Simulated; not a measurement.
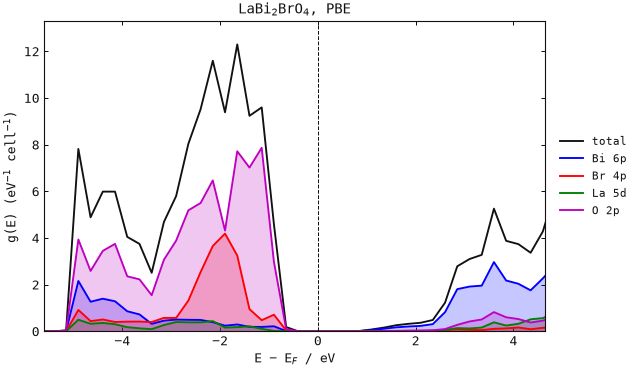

Write a caption that states what the plot shows.

Density of states of LaBi2BrO4, space group P4/mmm (No. 123), 8 atoms in the cell, a structure borrowed from another compound. Computed with an electronic-structure code: DFT with PBE, PAW plane waves, no spin polarisation, 7×7×3 k mesh, 420 eV cutoff. Energies are counted from the Fermi level. The partial curves are projected on Löwdin-orthogonalised atomic shells.

There is a gap; over the k points computed it is 1.27 eV. By projected weight, the top eV of the valence band is O 2p (75 %). The upper group of valence states starts about 4.3 eV under the valence-band top (which lies at −0.6 eV on this axis), with a gap beneath it; it holds about 30 electrons a cell. The tallest peak in the window is at −1.7 eV; by projected weight it is O 2p (65 %) and Br 4p (25 %).

The structure was built from a prototype or by substitution, so it need not be a known phase. The atoms aren't at rest in this cell (largest force 0.8 eV/Å), so the relaxed material can differ. The cell is at 8 GPa in this functional. Spin-orbit coupling is left out, which matters for Bi.

The run behind this (8 atoms in its input) took 53 s (wall time) on one thread (processor not recorded). The program was a development build.
